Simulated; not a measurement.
**Band-structure calculation of Sc$_{5}$AlN$_{6}$**

System: Sc$_{5}$AlN$_{6}$ (P-3m1, 12 atoms in the cell).
Method: DFT LDA, scalar-relativistic, plane waves, PAW, no spin polarisation.

The structure was made by a generator, so it may or may not be a known phase. Figures and captions count atoms from 1; the log counts them from 0 in places.

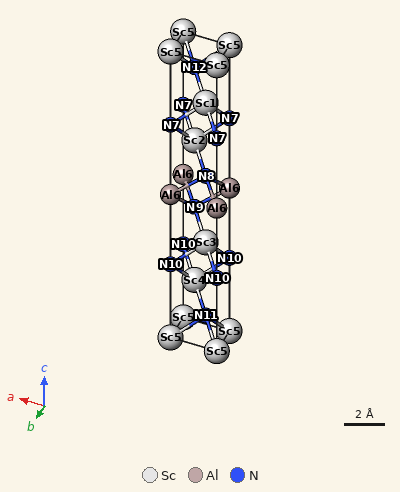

Fig. 1: The input geometry (ball-and-stick view of the cell of the calculation, seen at an oblique angle; atoms are numbered from 1 in the order of the input). An atom can appear more than once, as a periodic image.

The input
```yaml
crystal:
  lattice:
    - [3.1471206067, 0.0, 0.0]
    - [-1.5735603034, 2.7254863942, 0.0]
    - [0.0, 0.0, 15.361785]
  atoms:
    - { symbol: Sc, position: [0.3333333333, 0.6666666667, 0.82948] }
    - { symbol: Sc, position: [0.6666666667, 0.3333333333, 0.658743] }
    - { symbol: Sc, position: [0.3333333333, 0.6666666667, 0.341257] }
    - { symbol: Sc, position: [0.6666666667, 0.3333333333, 0.17052] }
    - { symbol: Sc, position: [0.0, 0.0, 0.0] }
    - { symbol: Al, position: [0.0, 0.0, 0.5] }
    - { symbol: "N", position: [0.0, 0.0, 0.744159] }
    - { symbol: "N", position: [0.3333333333, 0.6666666667, 0.573677] }
    - { symbol: "N", position: [0.6666666667, 0.3333333333, 0.426323] }
    - { symbol: "N", position: [0.0, 0.0, 0.255841] }
    - { symbol: "N", position: [0.3333333333, 0.6666666667, 0.085274] }
    - { symbol: "N", position: [0.6666666667, 0.3333333333, 0.914726] }
basis:
  ecutwfc: 420
kpoints:
  mp_grid: { grid: [12, 12, 4] }
  band_path:
    path:
      - [[0.0, 0.0, 0.0], [0.5, 0.0, 0.0], [0.33333333, 0.33333333, 0.0], [0.0, 0.0, 0.0], [0.0, 0.0, 0.5], [0.5, 0.0, 0.5], [0.33333333, 0.33333333, 0.5], [0.0, 0.0, 0.5]]
      - [[0.5, 0.0, 0.5], [0.5, 0.0, 0.0]]
      - [[0.33333333, 0.33333333, 0.5], [0.33333333, 0.33333333, 0.0]]
    npoints: 10
hamiltonian:
  xc: lda
scf:
  occupations: { method: gaussian, width: 0.01 }
  n_extra_bands: 30
output:
  forces: true
  stress: true
  eigenvalues: true
  populations: true
  dos: { projected: true, de: 0.02, nscf_kmesh: { grid: [15, 15, 5] } }
  bader: false
  write_density: true
  write_potential: true
  elf: true
  volumetric_format: npy
```

Run as:
```bash
dft run input.yaml --threads 4 --pin off --max-ram 8192MiB --backend cpu --events-out ev --progress --plain --runs-dir out
```

Log
```
scf.n_extra_bands = 30 over 44 filled bands (N_el = 88.0): the run solves 74 bands
Engine: dft, aarch64-unknown-linux-gnu
Pseudopotentials: kind: paw
Pseudopotential: Sc, paw, valence charge 11, recommended cutoff 420 eV (normal), Sc.paw
Pseudopotential: Al, paw, valence charge 3, recommended cutoff 420 eV (normal), Al.paw
Pseudopotential: N, paw, valence charge 5, recommended cutoff 420 eV (normal), N.paw
Functional definition: SPW92
  exchange = slater_x
  correlation = pw_c
Crystal: 12 atoms, lattice volume = 131.765 Å³
Basis set: ecut = 420 eV, 2547 PW (Γ)
Bands: 74, of which v1, the nominal top of the filled ones, is band 44 counted from 1 (43 counted from 0)
Symmetry: 12 space group operations
Space group: P-3m1 (ITA 164), of the structure as read, at distance tolerance 5.1e-5 Å
k-points: 69 of 576
Non-local potential: Sc, projectors of the file, l = 0: 3, l = 1: 2, l = 2: 3, l = 3: 1
Non-local potential: Al, projectors of the file, l = 0: 2, l = 1: 2, l = 2: 1
Non-local potential: N, projectors of the file, l = 0: 2, l = 1: 2, l = 2: 1
PAW form: soft (Blöchl's): semilocal exchange-correlation on the pseudo side does not see the compensation charge
PAW frozen core: Sc, regenerated for the run's functional, and the local potential with it (the file was generated under x = pbe(κ = 0.804, μ = 0.2195149727645171), c = pbe(β = 0.06672455060314922))
PAW frozen core: Al, regenerated for the run's functional, and the local potential with it (the file was generated under x = pbe(κ = 0.804, μ = 0.2195149727645171), c = pbe(β = 0.06672455060314922))
PAW frozen core: N, regenerated for the run's functional, and the local potential with it (the file was generated under x = pbe(κ = 0.804, μ = 0.2195149727645171), c = pbe(β = 0.06672455060314922))
PAW one-centre angular grid: Sc, 590 points (default); XC on 64 Gauss nodes
PAW one-centre angular grid: Al, 110 points (default); XC on 64 Gauss nodes
PAW one-centre angular grid: N, 110 points (default); XC on 64 Gauss nodes
Initial density: superposition of atomic densities (neutral atoms: chi_scale 0, normalization atom), corrected by the library's trained network
Initial wavefunctions: pseudopotential atomic-orbital guess
Functional: x = slater, c = lda
SCF iter   1: F=—  HF=-13224.894737 eV  |F-HF|=—  |Δ(HF+E_count)|=         —  Δρ=1.17e-2  dr2=2.58e-1  ethr=1.77e-3  ⟨swp⟩=5.1  Hψ=18504  notcnv=0  defer=495
preconditioner: auto → Resta (q_TF=auto, 2.551 Å⁻¹)  ε∞=3.3  [insulator: Δε(μ)=0.017 eV  Ē_g=18.952 eV  σ=0.010 eV  W_gap=0.63  n_scr=42 (ndim 8)  ℏωp=28.6 eV  f_vac=0.000  D(μ)=0.60/eV (n_scr^D=4)  ε∞_Penn≈3.3]
SCF iter   2: F=—  HF=-13224.851503 eV  |F-HF|=—  |Δ(HF+E_count)|=   4.32e-2  Δρ=5.30e-3  dr2=5.61e-2  ethr=2.94e-4  ⟨swp⟩=2.0  Hψ=6330  notcnv=0  defer=1674
SCF iter   3: F=—  HF=-13224.841113 eV  |F-HF|=—  |Δ(HF+E_count)|=   1.04e-2  Δρ=9.75e-4  dr2=1.84e-3  ethr=6.38e-5  ⟨swp⟩=2.0  Hψ=4969  notcnv=0  defer=1674
SCF iter   4: F=—  HF=-13224.840645 eV  |F-HF|=—  |Δ(HF+E_count)|=   4.67e-4  Δρ=1.45e-4  dr2=2.63e-5  ethr=2.09e-6  ⟨swp⟩=2.0  Hψ=4993  notcnv=0  defer=1674
SCF iter   5: F=—  HF=-13224.840637 eV  |F-HF|=—  |Δ(HF+E_count)|=   8.71e-6  Δρ=3.43e-5  dr2=1.44e-6  ethr=2.99e-8  ⟨swp⟩=2.4  Hψ=7544  notcnv=0  defer=1674
SCF iter   6: F=-13224.840636 eV  HF=-13224.840636 eV  |F-HF|=2.92e-8  |Δ(HF+E_count)|=   4.25e-7  Δρ=6.64e-6  dr2=5.13e-8  ethr=1.14e-10  ⟨swp⟩=14.0  Hψ=32319  notcnv=0
SCF 1 converged in 6 iterations: F = -13224.840636 eV  dr2 = 5.13e-8
  greatest PAW one-centre occupation: 0.998 electrons in one spin orbital (limit 2), on the Sc atom at site 2 (counted from 0), in its partial waves of l = 0
```

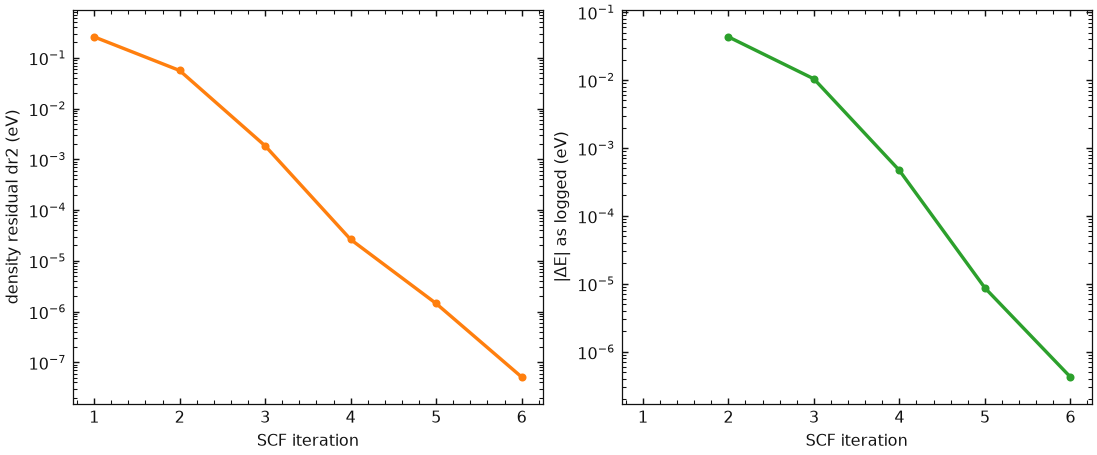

Fig. 2: Convergence of the self-consistent field: density residual dr2 and size of the energy change against the SCF iteration. The residual falls at every step.

```
NSCF: frozen V_eff on 93 k-points
NSCF: frozen V_eff on 119 k-points
SCF converged after 6 iterations
Free energy (F): -13224.840636 eV
Harris-Foulkes:  -13224.840636 eV  (|F-HF|=2.92e-8)
Internal energy: -13224.840633 eV  (E = F + TS)
E sigma→0 (E₀):  -13224.840635 eV
Entropy (-TS):   -0.000003 eV (-0.000 meV/atom)
Fermi energy:    12.044510 eV
--- Per-component energies (eV) ---
  E_band       = -471.999889
  E_kinetic    = 2125.314716
  E_local      = -4919.586896  (includes V_loc(G=0)·N_el)
  E_nonlocal   = 704.504357
  E_hartree    = 1731.674881
  E_xc         = -925.185691
  E_vxc        = -1145.790622  (∫ρ·V_xc dr)
  E_paw        = -5694.508888  (= ΣΔE_a)
  E_vpaw       = -699.790674  (= ΣTr[D̂ρ^β])
  E_aug_tail   = 0.000559  (compensation charges beyond the density's cutoff)
  E_ewald      = -6249.114266
  E_core_change = 2.060595  (= ΣΔE_core)
  E_smearing   = -0.000003  (= −TS)
  E_closure    = 0.000000  (closes the sum)
  Σ components = -13224.840636   (vs F -13224.840636, Δ=0.00e0)
--- Forces (eV/Å), atoms counted from 1 ---
  atom   1  Sc    -0.00000000    -0.00000000    -0.00127510
  atom   2  Sc    -0.00000000    -0.00000000     0.01036987
  atom   3  Sc     0.00000000     0.00000000    -0.01036987
  atom   4  Sc     0.00000000     0.00000000     0.00127510
  atom   5  Sc    -0.00000000    -0.00000000     0.00000000
  atom   6  Al     0.00000000     0.00000000     0.00000000
  atom   7  N     -0.00000000    -0.00000000     0.00468101
  atom   8  N      0.00000000     0.00000000     0.12369007
  atom   9  N     -0.00000000    -0.00000000    -0.12369007
  atom  10  N      0.00000000     0.00000000    -0.00468101
  atom  11  N      0.00000000     0.00000000    -0.00217453
  atom  12  N     -0.00000000    -0.00000000     0.00217453
  max |Σ_I F_I| component: 1.96e-17 eV/Å
--- Stress (GPa, compression-positive) ---
      -11.358485       0.000000       0.000000
        0.000000     -11.358485       0.000000
        0.000000       0.000000     -11.448048
  P = ⅓ Tr σ = -11.3883 GPa (-113.883 kbar)
--- Band table (eV; the first three rows and the last of 69) ---
  k-point 0: bands = ["-35.8027", "-35.8025", "-35.6615", "-35.6297", "-35.5914", "-15.0436", "-14.9865", "-14.8028", "-14.5857", "-14.4960", "-14.4960", "-14.4959", "-14.4959", "-14.3916", "-14.3526", "-14.3526", "-14.3379", "-14.3379", "-14.3149", "-14.3149", "-2.9727", "-1.6982", "-1.6311", "-0.7723", "-0.6006", "0.0154", "6.5432", "7.6740", "7.9256", "9.4230", "9.4230", "9.7386", "9.7386", "10.0181", "10.0181", "10.1443", "10.3169", "10.8217", "10.8217", "11.2403", "11.2403", "11.9103", "11.9103", "12.0304", "14.3419", "14.5262", "14.5262", "14.7260", "14.8903", "14.8903", "15.3208", "15.3208", "15.3210", "15.6193", "15.9391", "15.9391", "15.9928", "15.9928", "16.4587", "16.4587", "16.5269", "16.7594", "16.7594", "16.7827", "17.7307", "17.8567", "17.8567", "18.5660", "18.8252", "18.8252", "19.2605", "19.7658", "19.7658", "19.9133"]
  k-point 1: bands = ["-35.8027", "-35.8025", "-35.6615", "-35.6297", "-35.5914", "-15.0451", "-14.9838", "-14.8048", "-14.5845", "-14.4960", "-14.4960", "-14.4959", "-14.4959", "-14.3920", "-14.3526", "-14.3526", "-14.3379", "-14.3379", "-14.3149", "-14.3149", "-2.9717", "-1.7983", "-1.4656", "-0.9663", "-0.4361", "-0.0220", "6.5964", "7.3591", "8.3432", "9.4392", "9.4392", "9.5788", "9.6756", "9.6756", "10.1104", "10.1104", "10.7035", "10.7035", "10.8645", "11.3528", "11.3528", "11.8679", "11.8679", "11.8690", "14.3857", "14.5435", "14.5435", "14.7397", "14.8610", "14.8610", "15.1871", "15.3433", "15.3433", "15.7888", "15.9130", "15.9130", "16.0072", "16.0072", "16.4598", "16.4598", "16.4643", "16.7425", "16.7763", "16.7763", "17.7804", "17.8139", "17.8139", "18.5400", "18.8771", "18.8771", "19.2861", "19.7398", "19.7398", "19.8633"]
  k-point 2: bands = ["-35.8026", "-35.8026", "-35.6615", "-35.6297", "-35.5914", "-15.0466", "-14.9812", "-14.8068", "-14.5834", "-14.4961", "-14.4961", "-14.4959", "-14.4959", "-14.3923", "-14.3526", "-14.3526", "-14.3379", "-14.3379", "-14.3149", "-14.3149", "-2.9706", "-1.8432", "-1.2483", "-1.2038", "-0.3160", "-0.0784", "6.6708", "7.1639", "8.8433", "9.0354", "9.4619", "9.4619", "9.6206", "9.6206", "10.2085", "10.2085", "10.5870", "10.5870", "11.3446", "11.4581", "11.4581", "11.5298", "11.8111", "11.8111", "14.4298", "14.5633", "14.5633", "14.7630", "14.8309", "14.8309", "15.0827", "15.3626", "15.3626", "15.9186", "15.9186", "15.9555", "15.9863", "15.9863", "16.3477", "16.4690", "16.4690", "16.7242", "16.7908", "16.7908", "17.7731", "17.7731", "17.8219", "18.5213", "18.9290", "18.9290", "19.3017", "19.7116", "19.7116", "19.8488"]
  k-point 68: bands = ["-35.7142", "-35.7142", "-35.5480", "-35.5480", "-35.5383", "-14.9183", "-14.9118", "-14.9083", "-14.9083", "-14.8403", "-14.8403", "-14.7582", "-14.7359", "-14.7359", "-14.7017", "-14.6155", "-14.6155", "-14.4740", "-14.4740", "-14.4572", "-0.7187", "-0.7187", "-0.2795", "-0.2794", "-0.2614", "-0.2614", "6.1515", "7.5504", "7.5504", "7.9639", "8.3167", "8.3167", "8.3256", "8.8425", "8.8425", "9.2318", "9.2482", "9.2482", "9.5662", "9.6069", "9.6386", "9.6386", "10.4657", "10.4657", "15.2926", "15.3589", "15.3891", "15.3891", "15.7137", "15.7137", "16.2606", "16.2606", "16.2703", "16.4833", "16.6446", "16.6446", "17.1269", "17.1289", "17.1289", "17.3648", "18.0888", "18.2424", "18.2424", "18.5582", "18.5582", "18.8875", "19.0982", "19.2818", "19.2818", "20.5491", "22.0948", "22.0948", "22.5988", "22.8851"]
--- Löwdin populations: 12 sites ---
  site symbol       q [e]
     0     Sc     10.1403
     1     Sc     10.0905
     2     Sc     10.0905
     3     Sc     10.1403
     4     Sc     10.1435
     5     Al      2.1283
     6      N      5.7985
     7      N      5.8570
     8      N      5.8570
     9      N      5.7985
    10      N      5.8017
    11      N      5.8017
  spilling = 0.004002 (of n_electrons = 88.000000)
```

File populations.tsv
```
# site	symbol	l	j	q
# orbitals = lowdin
# n_electrons = 88.000000
# spilling = 0.004002
0	Sc	0_3S	-	1.944295
0	Sc	0_4S	-	0.420040
0	Sc	1_3P	-	5.986735
0	Sc	2_3D	-	1.789268
1	Sc	0_3S	-	1.934703
1	Sc	0_4S	-	0.401761
1	Sc	1_3P	-	5.984702
1	Sc	2_3D	-	1.769315
2	Sc	0_3S	-	1.934703
2	Sc	0_4S	-	0.401761
2	Sc	1_3P	-	5.984702
2	Sc	2_3D	-	1.769315
3	Sc	0_3S	-	1.944295
3	Sc	0_4S	-	0.420040
3	Sc	1_3P	-	5.986735
3	Sc	2_3D	-	1.789268
4	Sc	0_3S	-	1.944459
4	Sc	0_4S	-	0.421397
4	Sc	1_3P	-	5.986730
4	Sc	2_3D	-	1.790952
5	Al	0_3S	-	0.582545
5	Al	1_3P	-	1.545803
6	N	0_2S	-	1.538721
6	N	1_2P	-	4.259758
7	N	0_2S	-	1.487581
7	N	1_2P	-	4.369420
8	N	0_2S	-	1.487581
8	N	1_2P	-	4.369420
9	N	0_2S	-	1.538721
9	N	1_2P	-	4.259758
10	N	0_2S	-	1.540511
10	N	1_2P	-	4.261149
11	N	0_2S	-	1.540511
11	N	1_2P	-	4.261149
```

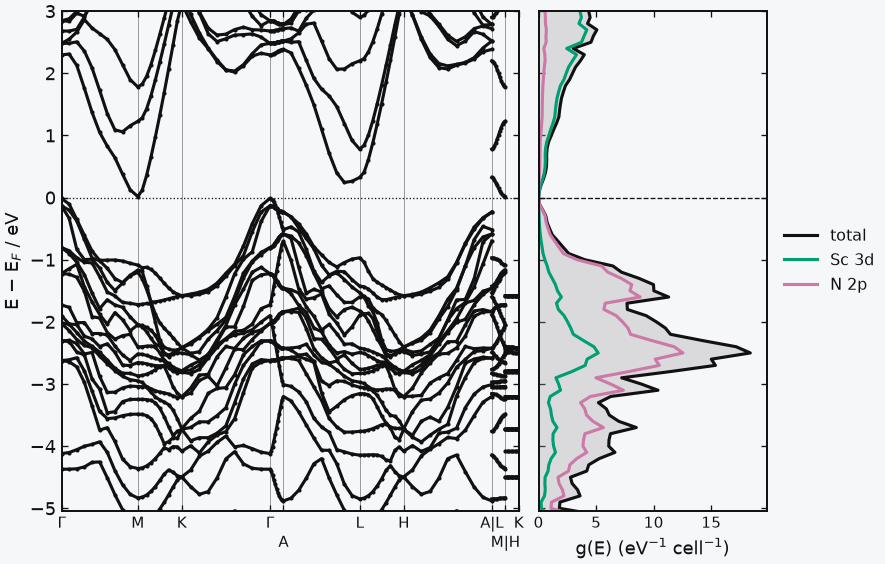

Fig. 3: Band structure along Γ–M–K–Γ–A–L–H–A|L–M|H–K and density of states (projected on Löwdin-orthogonalised atomic shells), with energies from the Fermi level.

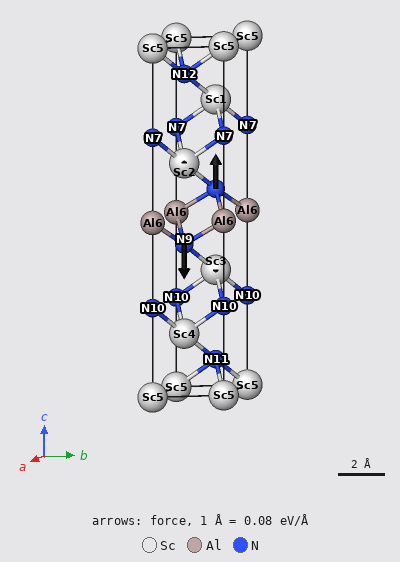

Fig. 4: Forces on the atoms as black arrows (ball-and-stick view of the cell of the calculation, seen slightly off an axis; atoms are numbered from 1 in the order of the input); the smallest are left out. The largest act on N8, N9 (0.12 eV/Å). The geometry is not a stationary point of this energy.

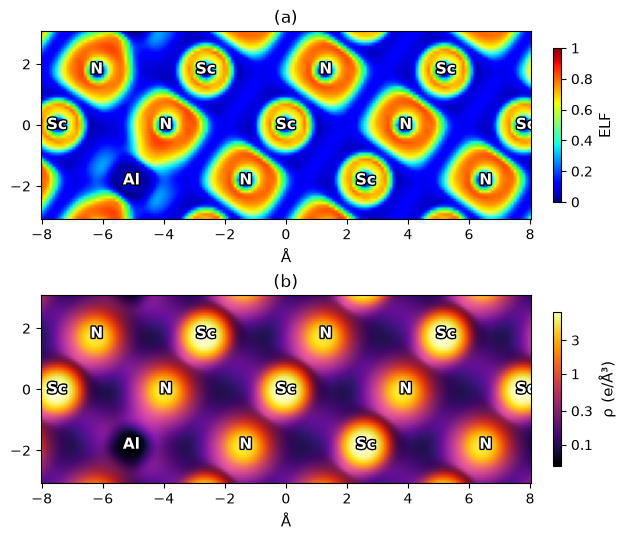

Fig. 5: (a) electron localisation function; (b) valence electron density on the (110) plane of the conventional cell. Atoms in the plane: Sc, Al and N. Al–N (2.14 Å): ρ is about 0.44 e/Å³ halfway; the ELF is about 0.80 at the midpoint. Sc–N (2.24 Å): ρ is about 0.41 e/Å³ halfway; the ELF is about 0.20 at the midpoint. Away from the nuclei the density in this plane falls to 0.08 e/Å³ at its lowest. The strong features right at Sc lie inside the PAW spheres (semicore, d or f shells) and say nothing about bonding. In a PAW calculation such maps are meaningful between the atoms, not at the nuclei.

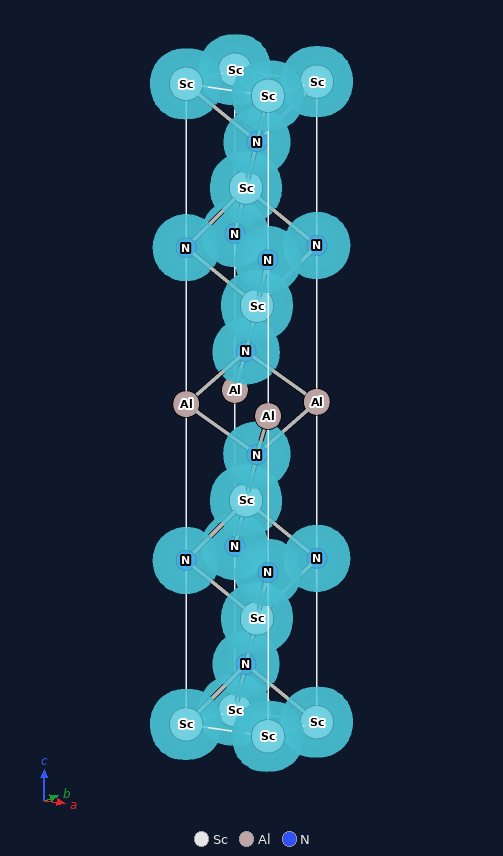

Fig. 6: Isosurface of the valence electron density at 0.8 e/Å³ (cyan), seen slightly off an axis. Sticks mark near contacts. The outline is the cell set on symmetry axes. At this value the density breaks into separate islands; it holds about 65 % of the electrons treated as valence (semicore included). It is pinched off along the Al–N (2.14 Å) and Sc–N (2.24 Å) contacts. On the grid the lowest density along these lines, outside the cores, is 0.33 e/Å³ (Al–N, 2.14 Å) and 0.41 e/Å³ (Sc–N, 2.24 Å).

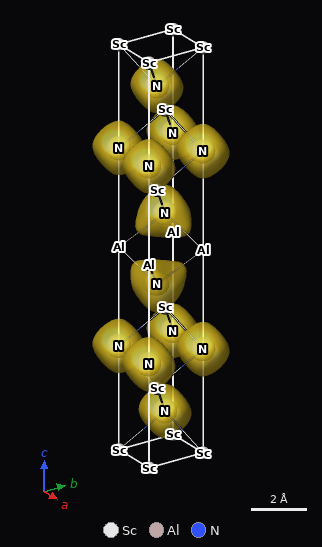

Fig. 7: Isosurface of the electron localisation function at 0.7 (yellow), seen slightly off an axis. Only the valence region is drawn (cores and ρ < 0.01 e/Å³ removed). Sticks mark near contacts. The outline is the cell set on symmetry axes. Profiles from the grid: Al–N (2.14 Å): the ELF is about 0.80 at the midpoint. Sc–N (2.24 Å): the ELF is about 0.20 at the midpoint.

Results in brief

- outcome: converged
- space group (tolerance 0.01 Å): P-3m1 (164)
- electrons treated: 88
- free energy: −13224.8406 eV
- Fermi energy: 12.045 eV
- gap on the k-point mesh: 0.03 eV
- gap on the band path: 0.03 eV
- pressure: −11.39 GPa
- largest force (length of the vector): 0.124 eV/Å
- hardware: 4 threads of Arm Neoverse V1, 24 GiB of memory available, shared host
- wall time: 34 s (CPU time 2.3 min)
- peak memory: 1.1 GiB

Notes

The cell is under a tension of 11.4 GPa at this level, so it is not at its volume of zero pressure.
